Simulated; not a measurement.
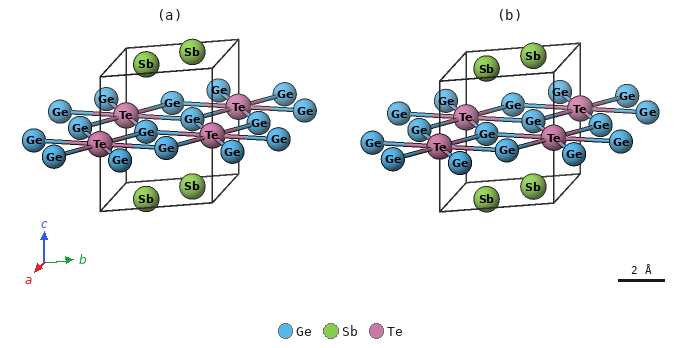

The structure of solid Ge₂Sb₂Te (a generated structure, set up in P6/mmm) (coarse preliminary run) before (left) and after (right) a relaxation, at one scale.

Style: ball-and-stick. Shown: the cell of the calculation, slightly off an axis.

All numbers below come from DFT PBE, scalar-relativistic, plane waves, PAW. Set-up: plane-wave cutoff 420 eV; k-point mesh 6 × 6 × 4; occupations gaussian; smearing width 0.1 eV; no spin polarisation; cell and atoms relaxed; force threshold 0.04 eV/Å; at most 70 steps.

### Summarise the run.

No atom moves by more than 0.005 Å relative to the cell. The drawn cell changes as follows: a = b 5.170 → 5.249 Å (+1.5 %), c 6.114 → 5.939 Å (−2.9 %); the volume changes by +0.1 %. Some distances before and after: Ge–Te 2.985 → 3.031 Å. The space group stays P6/mmm (No. 191). After 1 accepted move (2 points after the start) the energy has fallen by 10.6 meV per atom. All forces vanish by symmetry, so only the cell relaxes. Pressure: 0.26 GPa at the start and −0.30 GPa at the end. At 1 point the geometry stayed and the basis and grid were re-selected for the new cell (energy shift of less than 0.05 meV per atom at most each time).

Limits of the set-up: without a dispersion correction the spacing of layers or molecules that only dispersion holds together is unreliable.

Run time: the PBE cell relaxation behind this (5 atoms in its input) took 49 s (wall time) on one thread of AMD EPYC (Zen 3), with a peak memory of 0.5 GiB. The command was `dft run input.yaml --threads 1 --pin off --max-ram 2560MiB --backend cpu --events-out ev --progress --plain --runs-dir out`. The host was shared with other jobs. The program was a development build.
